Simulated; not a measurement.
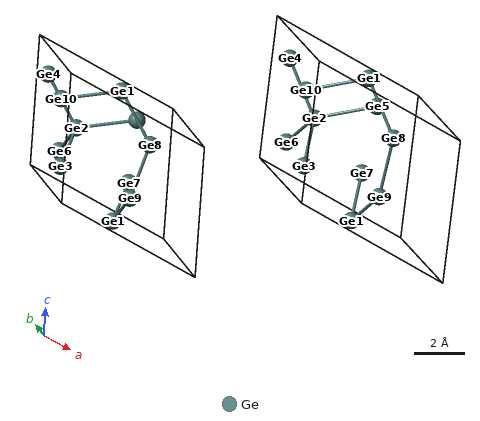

Two geometries of a crystal of Ge (a generated structure, set up in I4_1/amd) (coarse preliminary run), drawn at one scale. One is the start of a relaxation, the other its converged end. A ball-and-stick model of the cell of the calculation, seen slightly off an axis.

Method: DFT PBE, scalar-relativistic, plane waves, PAW. Settings: plane-wave cutoff 420 eV; k-point mesh 4 × 4 × 4; occupations gaussian; smearing width 0.1 eV; no spin polarisation; cell and atoms relaxed; force threshold 0.04 eV/Å; at most 70 steps.

Which one is relaxed?

The right one is the relaxed one. The largest moves relative to the cell, 0.27 Å, are those of 8 atoms (Ge3, Ge4, Ge5, Ge6 and others). Ge6 goes roughly along [−3 −2 −1]. Cell: a = b = c 6.220 → 6.669 Å (+7.2 %), α 107.4° → 104.2°, β 107.4° → 104.2°, γ 113.8° → 120.7°. Volume +20.1 %. Some distances before and after: Ge3–Ge7 2.204 → 2.683 Å, Ge3–Ge5 2.411 → 2.658 Å, Ge1–Ge10 2.487 → 2.621 Å. Among the angles between lasting bonds that change: Ge3–Ge2–Ge4 108.1° → 127.2°, Ge2–Ge5–Ge10 117.0° → 103.6°, Ge3–Ge2–Ge5 110.2° → 101.4°. The space group stays I4_1/amd (No. 141). After 8 accepted moves (10 points after the start) the energy has fallen by 3.932 eV per cell of the calculation. The largest force component goes from 3.1 to 0.012 eV/Å. Pressure: 24.16 GPa at the start and −0.08 GPa at the end. The SCF was repeated twice at an unchanged geometry on a basis and grid sized afresh for the cell, which shifted the energy by 41.8 meV per cell of the calculation at most.

Cost: the PBE cell relaxation behind this (10 atoms in its input) needed 3.4 min on one thread of Arm Neoverse V1, with a peak memory of 0.54 GiB. Command: `dft run input.yaml --threads 1 --pin off --max-ram 2560MiB --backend cpu --events-out ev --progress --plain --runs-dir out`. The host was shared, and the program was a development build.
